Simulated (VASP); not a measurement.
**Run report: Ga, optical-spectrum calculation (part 2 of 3)**

Ga (Pm-3m, 1 atom in the cell); Kohn-Sham DFT of a periodic cell, TPSS, VASP PAW PBE potentials, hard, no spin polarisation (VASP 6.6.1); cutoff 900 eV, 10×10×10 k-mesh, methfessel-paxton of 0.1 eV. The structure was built on a prototype by a generator; it need not be a known phase.

Geometry of the input (Å; fractional positions):
```
2.7165  0.0000  0.0000
0.0000  2.7165  0.0000
0.0000  0.0000  2.7165
Ga 0.0000  0.0000  0.0000
```

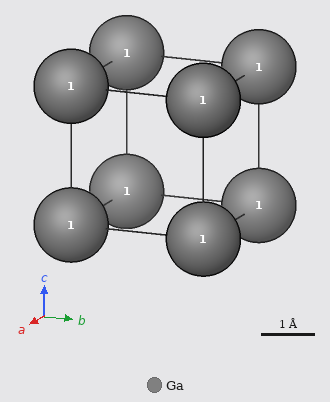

The structure (spheres-only view of the cell of the calculation, seen slightly off an axis; atoms are numbered from 1 in the order of the input).

Parts of OUTCAR, continued
```
 -----------------------------------------------------------------------------------
      0.00000      0.00000      0.00000         0.000000      0.000000      0.000000
 -----------------------------------------------------------------------------------
    total drift:                               -0.000000     -0.000000     -0.000000

  FREE ENERGIE OF THE ION-ELECTRON SYSTEM (eV)
  ---------------------------------------------------
  free  energy   TOTEN  =       -10.7432963767 eV

  energy  without entropy=      -10.7429132160  energy(sigma->0) =      -10.74316866

 electrical conductivity sigma (Mega S m-1) (frequency dependency in vasprun.xml)
  --------------------------------------------------------------------------------------
       0.323       0.000       0.000
       0.000       0.323      -0.000
       0.000      -0.000       0.323

  frequency dependent IMAGINARY DIELECTRIC FUNCTION (independent particle, no local field effects) density-density
     E(ev)      X         Y         Z        XY        YZ        ZX
  --------------------------------------------------------------------------------------------------------------
     0.00000     0.00000     0.00000     0.00000     0.00000     0.00000     0.00000
     1.09033   358.68564   358.68564   358.68564     0.00000     0.00000    -0.00000
     2.18065    -0.03166    -0.03166    -0.03166     0.00000     0.00000     0.00000
     3.27098     0.15571     0.15571     0.15571     0.00000     0.00000    -0.00000
     4.36131     1.27774     1.27774     1.27774     0.00000     0.00000    -0.00000
     5.45164    -0.02427    -0.02427    -0.02427     0.00000     0.00000     0.00000
     6.54196    -0.21389    -0.21389    -0.21389     0.00000    -0.00000     0.00000
     7.63229     0.24108     0.24108     0.24108     0.00000     0.00000    -0.00000
     8.72262     1.33659     1.33659     1.33659     0.00000    -0.00000     0.00000
     9.81294     0.03087     0.03087     0.03087    -0.00000    -0.00000    -0.00000
    10.90327     0.01127     0.01127     0.01127     0.00000     0.00000     0.00000
    11.99360    -0.00447    -0.00447    -0.00447    -0.00000    -0.00000     0.00000
    13.08393     0.15788     0.15788     0.15788     0.00000     0.00000     0.00000
    14.17425     0.00484     0.00484     0.00484     0.00000    -0.00000    -0.00000
    15.26458     0.10917     0.10917     0.10917    -0.00000    -0.00000    -0.00000
    16.35491     0.21508     0.21508     0.21508     0.00000     0.00000    -0.00000
    17.44523     0.33372     0.33372     0.33372     0.00000     0.00000     0.00000
    18.53556     0.15304     0.15304     0.15304     0.00000     0.00000     0.00000
    19.62589     0.16747     0.16747     0.16747     0.00000     0.00000    -0.00000
    20.71621     0.11164     0.11164     0.11164    -0.00000    -0.00000    -0.00000
    21.80654     0.29998     0.29998     0.29998    -0.00000    -0.00000    -0.00000
    22.89687     0.32852     0.32852     0.32852    -0.00000     0.00000     0.00000
    23.98720     0.26383     0.26383     0.26383     0.00000    -0.00000     0.00000
    25.07752     0.23260     0.23260     0.23260    -0.00000     0.00000    -0.00000
    26.16785     0.26066     0.26066     0.26066    -0.00000    -0.00000     0.00000
    27.25818     0.18033     0.18033     0.18033     0.00000    -0.00000     0.00000
    28.34850     0.12078     0.12078     0.12078     0.00000     0.00000     0.00000
    29.43883     0.07590     0.07590     0.07590     0.00000    -0.00000    -0.00000
    30.52916     0.08870     0.08870     0.08870    -0.00000    -0.00000     0.00000
    31.61949     0.17110     0.17110     0.17110     0.00000     0.00000     0.00000
    32.70981     0.10203     0.10203     0.10203     0.00000     0.00000     0.00000
    33.80014     0.10432     0.10432     0.10432     0.00000     0.00000    -0.00000
    34.89047     0.15279     0.15279     0.15279     0.00000     0.00000    -0.00000
    35.98079     0.16377     0.16377     0.16377    -0.00000     0.00000    -0.00000
    37.07112     0.02672     0.02672     0.02672    -0.00000     0.00000     0.00000
    38.16145     0.16582     0.16582     0.16582     0.00000     0.00000     0.00000
    39.25178     0.08715     0.08715     0.08715     0.00000     0.00000    -0.00000
    40.34210     0.09641     0.09641     0.09641     0.00000     0.00000     0.00000
    41.43243     0.09808     0.09808     0.09808     0.00000     0.00000    -0.00000
    42.52276     0.06870     0.06870     0.06870     0.00000     0.00000     0.00000
    43.61308     0.11885     0.11885     0.11885     0.00000     0.00000     0.00000
    44.70341     0.15011     0.15011     0.15011     0.00000     0.00000    -0.00000
    45.79374     0.19502     0.19502     0.19502     0.00000     0.00000    -0.00000
    46.88407     0.19712     0.19712     0.19712    -0.00000    -0.00000    -0.00000
    47.97439     0.10583     0.10583     0.10583    -0.00000     0.00000    -0.00000
    49.06472     0.15770     0.15770     0.15770     0.00000     0.00000    -0.00000
    50.15505     0.05047     0.05047     0.05047     0.00000     0.00000     0.00000
    51.24537     0.07994     0.07994     0.07994    -0.00000    -0.00000     0.00000
    52.33570     0.12832     0.12832     0.12832     0.00000     0.00000    -0.00000
    53.42603     0.11248     0.11248     0.11248     0.00000     0.00000    -0.00000
    54.51636     0.11415     0.11415     0.11415     0.00000     0.00000    -0.00000
    55.60668     0.19206     0.19206     0.19206     0.00000     0.00000     0.00000
    56.69701     0.13289     0.13289     0.13289     0.00000    -0.00000     0.00000
    57.78734     0.09019     0.09019     0.09019    -0.00000    -0.00000    -0.00000
    58.87766     0.15001     0.15001     0.15001     0.00000     0.00000    -0.00000
    59.96799     0.01394     0.01394     0.01394    -0.00000    -0.00000     0.00000
    61.05832     0.11059     0.11059     0.11059     0.00000    -0.00000     0.00000
    62.14864     0.01835     0.01835     0.01835    -0.00000    -0.00000    -0.00000
    63.23897     0.09097     0.09097     0.09097    -0.00000    -0.00000     0.00000
    64.32930     0.11671     0.11671     0.11671    -0.00000    -0.00000    -0.00000
    65.41963     0.08786     0.08786     0.08786     0.00000    -0.00000    -0.00000
    66.50995     0.10871     0.10871     0.10871     0.00000    -0.00000     0.00000
    67.60028     0.12419     0.12419     0.12419    -0.00000    -0.00000     0.00000
    68.69061     0.17623     0.17623     0.17623     0.00000     0.00000    -0.00000
    69.78093     0.09544     0.09544     0.09544    -0.00000    -0.00000    -0.00000
    70.87126     0.07672     0.07672     0.07672     0.00000    -0.00000     0.00000
    71.96159     0.07087     0.07087     0.07087     0.00000     0.00000     0.00000
    73.05192     0.08812     0.08812     0.08812     0.00000     0.00000     0.00000
    74.14224     0.06454     0.06454     0.06454    -0.00000     0.00000    -0.00000
    75.23257     0.06388     0.06388     0.06388    -0.00000    -0.00000    -0.00000
    76.32290     0.08397     0.08397     0.08397    -0.00000    -0.00000    -0.00000
    77.41322     0.05580     0.05580     0.05580     0.00000     0.00000    -0.00000
    78.50355     0.04354     0.04354     0.04354    -0.00000    -0.00000     0.00000
    79.59388     0.06029     0.06029     0.06029     0.00000     0.00000     0.00000
    80.68421     0.06622     0.06622     0.06622    -0.00000     0.00000     0.00000
    81.77453     0.07726     0.07726     0.07726    -0.00000     0.00000    -0.00000
    82.86486     0.02673     0.02673     0.02673     0.00000     0.00000    -0.00000
    83.95519     0.03487     0.03487     0.03487    -0.00000    -0.00000     0.00000
    85.04551     0.01253     0.01253     0.01253    -0.00000    -0.00000     0.00000
    86.13584     0.00393     0.00393     0.00393     0.00000     0.00000    -0.00000
    87.22617    -0.00002    -0.00002    -0.00002     0.00000     0.00000     0.00000
    88.31650     0.00304     0.00304     0.00304     0.00000     0.00000     0.00000
    89.40682    -0.00007    -0.00007    -0.00007     0.00000     0.00000     0.00000
    90.49715     0.00581     0.00581     0.00581     0.00000     0.00000     0.00000
    91.58748     0.00000     0.00000     0.00000     0.00000     0.00000     0.00000
    92.67780     0.00000     0.00000     0.00000     0.00000     0.00000     0.00000
    93.76813     0.00000     0.00000     0.00000     0.00000     0.00000     0.00000
    94.85846     0.00000     0.00000     0.00000     0.00000     0.00000     0.00000
    95.94879     0.00000     0.00000     0.00000     0.00000     0.00000     0.00000
    97.03911     0.00000     0.00000     0.00000     0.00000     0.00000     0.00000
    98.12944     0.00000     0.00000     0.00000     0.00000     0.00000     0.00000
    99.21977     0.00000     0.00000     0.00000     0.00000     0.00000     0.00000
   100.31009     0.00000     0.00000     0.00000     0.00000     0.00000     0.00000
   101.40042     0.00000     0.00000     0.00000     0.00000     0.00000     0.00000
   102.49075     0.00000     0.00000     0.00000     0.00000     0.00000     0.00000
   103.58107     0.00000     0.00000     0.00000     0.00000     0.00000     0.00000
   104.67140     0.00000     0.00000     0.00000     0.00000     0.00000     0.00000
   105.76173     0.00000     0.00000     0.00000     0.00000     0.00000     0.00000
   106.85206     0.00000     0.00000     0.00000     0.00000     0.00000     0.00000
   107.94238     0.00000     0.00000     0.00000     0.00000     0.00000     0.00000

  frequency dependent      REAL DIELECTRIC FUNCTION (independent particle, no local field effects) density-density
     E(ev)        X           Y           Z          XY          YZ          ZX
  --------------------------------------------------------------------------------------------------------------
     0.00000    38.07996    38.07996    38.07996    -0.00000    -0.00000    -0.00000
     1.09033    79.14491    79.14491    79.14491    -0.00000    -0.00000     0.00000
     2.18065   -16.78854   -16.78854   -16.78854     0.00000     0.00000     0.00000
     3.27098    -2.89822    -2.89822    -2.89822    -0.00000     0.00000     0.00000
     4.36131    -3.07119    -3.07119    -3.07119     0.00000     0.00000    -0.00000
     5.45164    -1.77039    -1.77039    -1.77039     0.00000    -0.00000     0.00000
     6.54196    -2.73388    -2.73388    -2.73388     0.00000    -0.00000    -0.00000
     7.63229     0.00268     0.00268     0.00268     0.00000    -0.00000    -0.00000
     8.72262     0.61335     0.61335     0.61335     0.00000     0.00000    -0.00000
     9.81294    -0.48881    -0.48881    -0.48881     0.00000     0.00000     0.00000
    10.90327     0.25193     0.25193     0.25193     0.00000     0.00000     0.00000
    11.99360     0.58576     0.58576     0.58576     0.00000     0.00000    -0.00000
    13.08393     0.76421     0.76421     0.76421     0.00000     0.00000    -0.00000
    14.17425     0.69929     0.69929     0.69929     0.00000     0.00000     0.00000
    15.26458     0.84313     0.84313     0.84313     0.00000     0.00000    -0.00000
    16.35491     0.80445     0.80445     0.80445     0.00000     0.00000     0.00000
    17.44523     0.79322     0.79322     0.79322     0.00000     0.00000     0.00000
    18.53556     0.83105     0.83105     0.83105     0.00000     0.00000    -0.00000
    19.62589     0.88273     0.88273     0.88273     0.00000     0.00000     0.00000
    20.71621     1.02082     1.02082     1.02082     0.00000     0.00000    -0.00000
    21.80654     0.88445     0.88445     0.88445     0.00000     0.00000     0.00000
    22.89687     0.82975     0.82975     0.82975     0.00000     0.00000    -0.00000
    23.98720     0.91867     0.91867     0.91867     0.00000     0.00000    -0.00000
    25.07752     0.84838     0.84838     0.84838     0.00000     0.00000     0.00000
    26.16785     0.95568     0.95568     0.95568     0.00000     0.00000    -0.00000
    27.25818     0.97498     0.97498     0.97498     0.00000    -0.00000     0.00000
    28.34850     0.93643     0.93643     0.93643     0.00000     0.00000     0.00000
    29.43883     0.91588     0.91588     0.91588     0.00000    -0.00000     0.00000
    30.52916     0.90374     0.90374     0.90374    -0.00000    -0.00000     0.00000
    31.61949     0.96454     0.96454     0.96454     0.00000     0.00000     0.00000
    32.70981     0.86826     0.86826     0.86826    -0.00000    -0.00000    -0.00000
    33.80014     0.97316     0.97316     0.97316     0.00000    -0.00000    -0.00000
    34.89047     0.98949     0.98949     0.98949    -0.00000    -0.00000    -0.00000
    35.98079     0.96861     0.96861     0.96861     0.00000    -0.00000     0.00000
    37.07112     0.97018     0.97018     0.97018     0.00000    -0.00000    -0.00000
    38.16145     0.91823     0.91823     0.91823     0.00000     0.00000     0.00000
    39.25178     1.03594     1.03594     1.03594    -0.00000    -0.00000     0.00000
    40.34210     0.98227     0.98227     0.98227     0.00000     0.00000     0.00000
    41.43243     1.03423     1.03423     1.03423    -0.00000    -0.00000     0.00000
    42.52276     1.00003     1.00003     1.00003    -0.00000     0.00000     0.00000
    43.61308     0.94882     0.94882     0.94882     0.00000     0.00000    -0.00000
    44.70341     0.96918     0.96918     0.96918     0.00000     0.00000     0.00000
    45.79374     0.98494     0.98494     0.98494     0.00000     0.00000    -0.00000
    46.88407     1.01993     1.01993     1.01993    -0.00000     0.00000    -0.00000
    47.97439     0.99483     0.99483     0.99483     0.00000    -0.00000     0.00000
    49.06472     0.93446     0.93446     0.93446     0.00000    -0.00000     0.00000
    50.15505     0.94346     0.94346     0.94346     0.00000     0.00000     0.00000
    51.24537     0.87534     0.87534     0.87534     0.00000     0.00000     0.00000
    52.33570     0.95851     0.95851     0.95851    -0.00000    -0.00000     0.00000
    53.42603     0.94384     0.94384     0.94384     0.00000     0.00000    -0.00000
    54.51636     0.88865     0.88865     0.88865     0.00000     0.00000    -0.00000
    55.60668     0.92445     0.92445     0.92445     0.00000     0.00000    -0.00000
    56.69701     0.97925     0.97925     0.97925     0.00000     0.00000     0.00000
    57.78734     0.98178     0.98178     0.98178     0.00000     0.00000    -0.00000
    58.87766     0.88157     0.88157     0.88157    -0.00000    -0.00000     0.00000
    59.96799     0.93509     0.93509     0.93509    -0.00000    -0.00000     0.00000
    61.05832     0.91034     0.91034     0.91034     0.00000    -0.00000     0.00000
    62.14864     0.93479     0.93479     0.93479    -0.00000    -0.00000    -0.00000
    63.23897     0.96009     0.96009     0.96009     0.00000    -0.00000    -0.00000
    64.32930     0.92974     0.92974     0.92974     0.00000     0.00000    -0.00000
    65.41963     0.96048     0.96048     0.96048     0.00000     0.00000     0.00000
    66.50995     0.97517     0.97517     0.97517     0.00000     0.00000     0.00000
    67.60028     0.92605     0.92605     0.92605    -0.00000     0.00000    -0.00000
    68.69061     0.91408     0.91408     0.91408     0.00000     0.00000     0.00000
    69.78093     0.94446     0.94446     0.94446     0.00000     0.00000    -0.00000
    70.87126     0.92442     0.92442     0.92442    -0.00000    -0.00000    -0.00000
    71.96159     0.93517     0.93517     0.93517     0.00000     0.00000    -0.00000
    73.05192     0.91096     0.91096     0.91096     0.00000     0.00000     0.00000
    74.14224     0.92527     0.92527     0.92527     0.00000     0.00000     0.00000
    75.23257     0.87115     0.87115     0.87115    -0.00000    -0.00000     0.00000
    76.32290     0.93298     0.93298     0.93298     0.00000     0.00000     0.00000
    77.41322     0.93812     0.93812     0.93812     0.00000     0.00000    -0.00000
    78.50355     0.87611     0.87611     0.87611     0.00000     0.00000     0.00000
    79.59388     0.93073     0.93073     0.93073     0.00000     0.00000    -0.00000
    80.68421     0.84539     0.84539     0.84539    -0.00000     0.00000    -0.00000
    81.77453     0.90276     0.90276     0.90276     0.00000     0.00000     0.00000
    82.86486     0.89759     0.89759     0.89759     0.00000     0.00000     0.00000
    83.95519     0.91551     0.91551     0.91551    -0.00000    -0.00000    -0.00000
    85.04551     0.86340     0.86340     0.86340     0.00000     0.00000     0.00000
    86.13584     0.88130     0.88130     0.88130     0.00000    -0.00000    -0.00000
    87.22617     0.90762     0.90762     0.90762     0.00000     0.00000     0.00000
    88.31650     0.91538     0.91538     0.91538     0.00000     0.00000     0.00000
    89.40682     0.92262     0.92262     0.92262     0.00000     0.00000     0.00000
    90.49715     0.91958     0.91958     0.91958    -0.00000     0.00000    -0.00000
    91.58748     0.92877     0.92877     0.92877    -0.00000     0.00000    -0.00000
    92.67780     0.93336     0.93336     0.93336     0.00000     0.00000    -0.00000
    93.76813     0.93693     0.93693     0.93693     0.00000     0.00000    -0.00000
    94.85846     0.93997     0.93997     0.93997     0.00000     0.00000    -0.00000
    95.94879     0.94265     0.94265     0.94265     0.00000     0.00000    -0.00000
    97.03911     0.94506     0.94506     0.94506     0.00000     0.00000    -0.00000
    98.12944     0.94724     0.94724     0.94724     0.00000     0.00000    -0.00000
    99.21977     0.94924     0.94924     0.94924     0.00000     0.00000    -0.00000
   100.31009     0.95109     0.95109     0.95109     0.00000     0.00000    -0.00000
   101.40042     0.95280     0.95280     0.95280     0.00000     0.00000    -0.00000
   102.49075     0.95439     0.95439     0.95439     0.00000     0.00000     0.00000
   103.58107     0.95588     0.95588     0.95588     0.00000     0.00000     0.00000
   104.67140     0.95728     0.95728     0.95728     0.00000     0.00000     0.00000
   105.76173     0.95859     0.95859     0.95859     0.00000     0.00000     0.00000
   106.85206     0.95983     0.95983     0.95983     0.00000     0.00000     0.00000
   107.94238     0.96100     0.96100     0.96100     0.00000     0.00000     0.00000
```

Launch command: `mpirun -np 1 vasp_std > vasp.out`.
